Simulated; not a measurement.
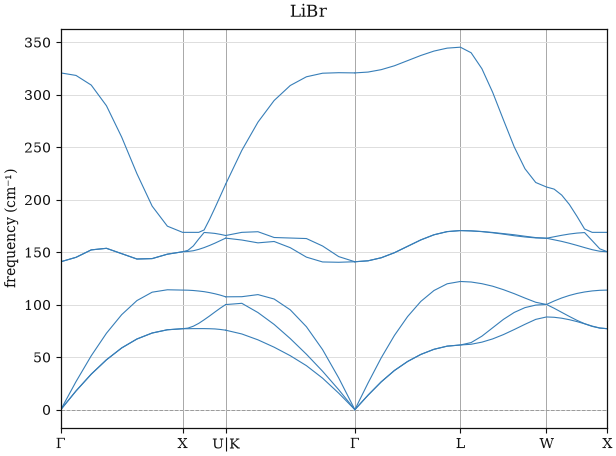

Plotted: phonon dispersion along Γ–X–U|K–Γ–L–W–X for LiBr, space group Fm-3m (No. 225) (cell built by us, not taken from a database). Imaginary frequencies are drawn as negative.

The given structure:
```yaml
crystal:
  lattice:
    - [0.00000, 2.75550, 2.75550]
    - [2.75550, 0.00000, 2.75550]
    - [2.75550, 2.75550, 0.00000]
  atoms:
    - { symbol: Li, position: [0.00000, 0.00000, 0.00000] }
    - { symbol: Br, position: [0.50000, 0.50000, 0.50000] }
```

Computed with an electronic-structure code: harmonic phonon frequencies at points of high symmetry, interpolated from the force constants of a q mesh with the long-range term in polar insulators, imaginary frequencies are negative; plane waves with PAW datasets, Γ-centred k mesh. Level: PBE, no spin polarisation.

| setting | value |
| --- | --- |
| wave cutoff | 420 eV |
| k mesh | 8×8×8 |
| occupations | fixed |
| pressure | 0 GPa |
| phonon method | linear response |
| q mesh | 4×4×4 |

This calculation gives: highest frequency on the path 345.3 cm⁻¹ and lowest frequency at U 75.7 cm⁻¹.

Now Br is replaced by Cl on all its sites, which gives LiCl in the same structure (cell of 17.08 Å³/atom against 20.92). What happens?

The highest frequency on the path rises from 345.3 to 387.4 cm⁻¹ (+12 %) and the lowest frequency at U rises from 75.7 to 125.0 cm⁻¹ (+65 %).

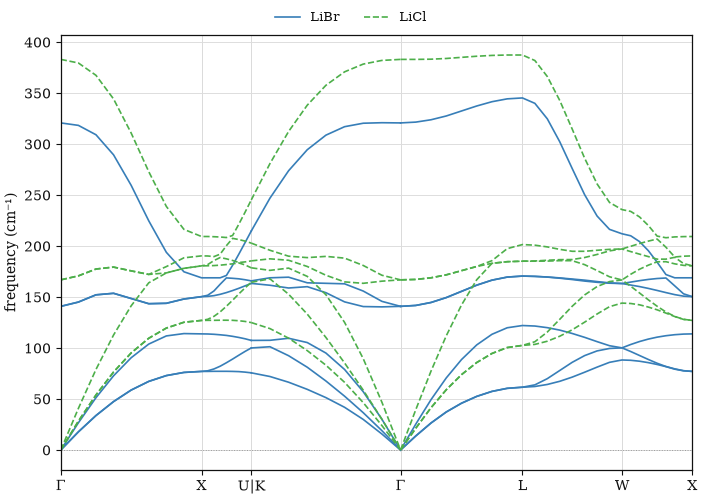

The two results together.

Of two timed runs behind this (PBE phonon), the shorter took 2.1 min of wall time and the longer 2.2 min, on one thread of Arm Neoverse V1 or Arm Neoverse V2. Launch command: `dft run input.yaml --threads 1 --pin off --max-ram 2560MiB --backend cpu --events-out ev --progress --plain --runs-dir out`. The hosts were shared, and the program was a development build.
